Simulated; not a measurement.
```
CELL_PARAMETERS angstrom
0.42010 0.42010 2.75136
-6.48556 6.48556 0.00000
-1.98812 -1.98812 0.60627
ATOMIC_POSITIONS crystal
Au 0.00000 0.63253 0.25000
Au 0.50000 0.13253 0.25000
Au 0.00000 0.36747 0.75000
Au 0.50000 0.86747 0.75000
```

Space group Cmcm (the run itself found C2/c); set up as Au, beta-Sn type; a generated structure, not necessarily the stable one; changed on purpose from its base cell (volume × 0.96); computed pressure about 5 GPa in this cell.

Level of theory: DFT, RPBE, plane waves (420 eV) with PAW, scalar-relativistic.

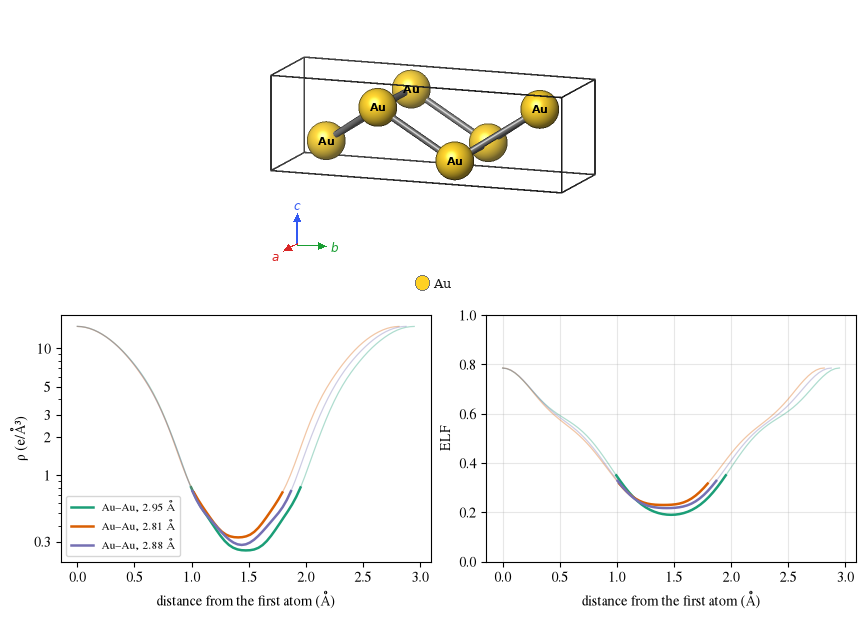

Au. Valence charge density (pseudo) and ELF along straight lines between neighbouring atoms. Thin, pale parts lie inside the atomic spheres. The structure is drawn too.

Core electrons are frozen (PAW), and the valence fields are smoothed inside the atomic spheres.

Compare the contacts.

Answer. Au–Au (2.95 Å): ρ at the midpoint is about 0.26 e/Å³; the ELF is about 0.20 at the midpoint (no localised pair shows between them).
Au–Au (2.81 Å): ρ is about 0.32 e/Å³ halfway; the ELF is about 0.25 at the midpoint: no localised pair shows between them.
Au–Au (2.88 Å): the density is about 0.28 e/Å³ at the midpoint; the ELF is about 0.20 at the midpoint; no shared electron pair shows on this line.

Timing: the RPBE equation of state behind this (2 atoms in its input) took 11 s of wall time on 2 threads of Arm Neoverse V2. The host was shared, so the time is rough. The program was a development build.
